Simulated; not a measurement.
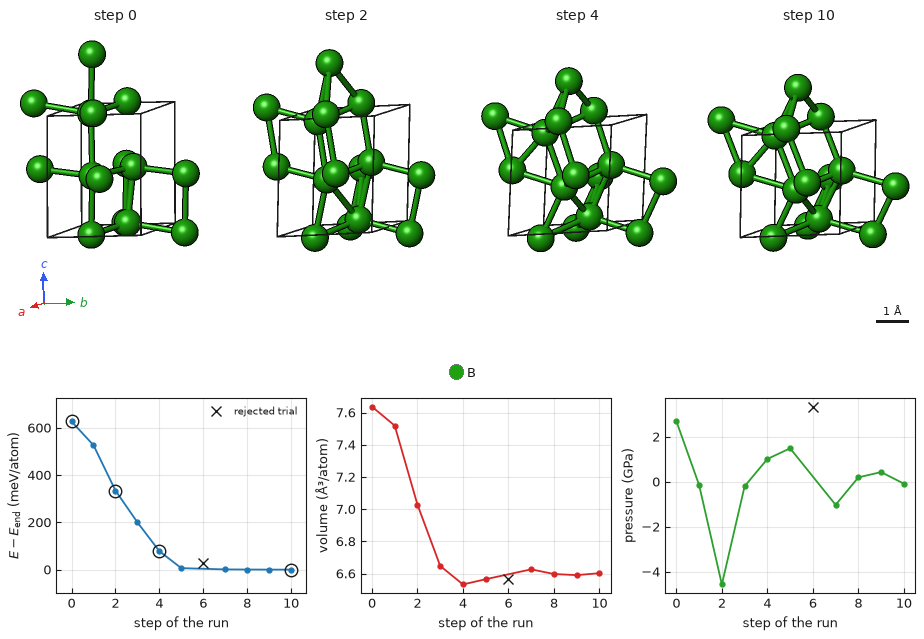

Frames of a relaxation of a crystal of B (a generated structure, set up in P1) (coarse preliminary run), marked on the history of the run. The picture is a ball-and-stick view of the cell of the calculation, seen slightly off an axis.

All numbers below come from an electronic-structure code, DFT PBE, scalar-relativistic, plane waves, PAW.

Input
```yaml
crystal:
  lattice:
    - [3.016196038, 0.0614535345, 0.0113961429]
    - [-1.454877697, 2.5880650034, 0.0055057534]
    - [0.0146486974, 0.0166294084, 3.8689432432]
  atoms:
    - { symbol: B, position: [0.3241767274, 0.6111665773, 0.0438881282] }
    - { symbol: B, position: [0.3256067066, 0.6758847435, 0.502575991] }
    - { symbol: B, position: [0.648357123, 0.3397477365, -0.018045155] }
    - { symbol: B, position: [0.701859443, 0.3732009427, 0.4715810359] }
basis:
  ecutwfc: 420
kpoints:
  mp_grid: { grid: [12, 12, 6] }
hamiltonian:
  xc: pbe
scf:
  occupations: { method: gaussian, width: 0.2 }
  lower_state_search: "off"
output:
  forces: true
  stress: true
  eigenvalues: true
relax:
  adjacent_minimum: "off"
  f_tol: 0.025
  max_steps: 60
  cell: { stress_tol: 0.25 }
```

Launched with:
```bash
dft run input.yaml --threads 1 --pin off --max-ram 2560MiB --backend cpu --events-out ev --progress --plain --runs-dir out
```

### What happens along the run?

The run was cut off at its time limit before the program reported convergence, but its last step already meets the force threshold: the largest component is 0.0092 eV/Å against 0.025 eV/Å. The pressure is within 0.09 GPa of its target. The energy falls by 627 meV per atom in 9 accepted moves (10 points after the start). Largest force component: 2.9 eV/Å at the start, 0.0092 eV/Å at the end. The pressure goes from 2.69 to −0.09 GPa. The line search rejected the trial step at point 6 of the run, counted from 0. The largest move relative to the cell is that of B3, 0.43 Å along [−1 −3 −1]. The drawn cell changes as follows: a 3.017 → 2.911 Å (−3.5 %), b 2.969 → 3.150 Å (+6.1 %), c 3.869 → 3.250 Å (−16.0 %), α 89.8° → 87.8°, β 89.6° → 90.0°, γ 118.2° → 117.5°; the volume changes by −13.5 %. Among the contacts that change: B2–B3 2.553 → 1.701 Å, B1–B4 2.335 → 1.835 Å, B1–B4 (another image) 2.306 → 1.836 Å, B2–B3 (another image) 2.649 → 2.236 Å. New near contacts form, among them: B2–B3 (2.55 → 1.70 Å). Bond angles that change, for instance: B3–B4–B3 171.5° → 130.9°, B1–B3–B4 99.1° → 125.2°, B2–B4–B3 91.9° → 117.9°. The space group (tolerance 0.01 Å) goes from P1 (No. 1) to C2/m (No. 12). From step 0 to 2: B atoms move most (0.26 Å), volume −8.0 %, energy −292 meV per atom. From step 2 to 4: B3 moves most (0.21 Å), volume −7.0 %, energy −257 meV per atom. From step 4 to 10: B1 moves most (0.06 Å), volume +1.1 %, energy −78.1 meV per atom.

Time and hardware: the PBE cell relaxation behind this (4 atoms in its input) was stopped at its time limit after 6.2 min of wall time on one thread of Intel Xeon at 2.5 GHz (Skylake/Cascade Lake), with a peak memory of 0.5 GiB. The host was shared with other jobs. The program was a development build.
